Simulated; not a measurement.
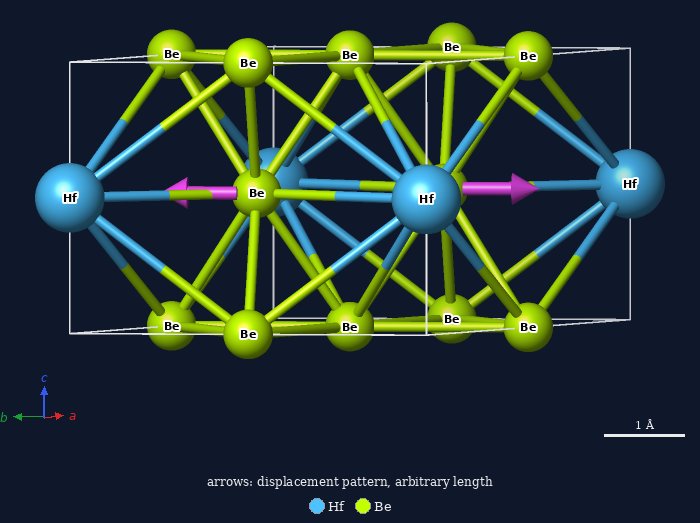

One vibrational mode of crystalline HfBe$_{5}$ (a generated structure) at the zone centre. The pink arrows give the relative displacements of the atoms. The picture is a ball-and-stick view of the cell of the calculation, seen from a free direction.

The calculation used DFT PBE, scalar-relativistic, plane waves, PAW. (plane-wave cutoff 420 eV; k-point mesh 12 × 12 × 12; occupations fermi dirac; smearing width 0.15 eV; no spin polarisation)

The frequencies depend somewhat on the k-mesh and the smearing.

### Give the symmetry, activity and frequency of this mode.

This is the E₂g mode (doubly degenerate; one member of the set is drawn) at 457 cm⁻¹, optical level 4 of 9, counted from below (close levels taken together), Raman-active by symmetry. The Hf and Be (3f) atoms stay at rest; atoms of one kind move against one another, with no net shift of their sublattice.

The PBE phonon run behind this took 28 min (wall time) on one thread of Intel Xeon 6975P-C (Granite Rapids), with a peak memory of 1.8 GiB. The host was shared, and the program was a development build.
